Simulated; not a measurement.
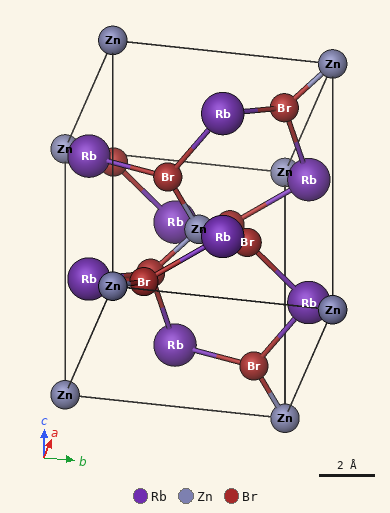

The figure gives a ball-and-stick picture of the atoms, viewed from a general direction. Thin lines show the conventional unit cell, with boundary atoms drawn in all their periodic places.

Rb2ZnBr4, space group I-42m (No. 121), a = 8.21 Å, b = 8.21 Å, c = 10.32 Å, α = 90.00°, β = 90.00°, γ = 90.00°.

Setup: DFT, r2SCAN+rVV10, plane waves, PAW; a basis cut at 500 eV, k-points about 0.28 Å⁻¹ apart, Fermi-Dirac smearing of 0.03 eV, no spin polarisation.

Classify it as metallic or gapped, with the value.

Answer. An insulator at this level, with a gap of 4.58 eV, direct.

Starting structure: a structure type filled with these elements by a generator (whether the compound takes this form wasn't checked). The geometry was optimised with DFT, r2SCAN+rVV10, plane waves, PAW.

Run time: the r2SCAN+rVV10 relaxation behind this (7 atoms in its input) took 2.2 min (wall time) on 4 threads of Arm Neoverse V2, with a peak memory of 2.2 GiB. The host was shared, and the program was a development build.
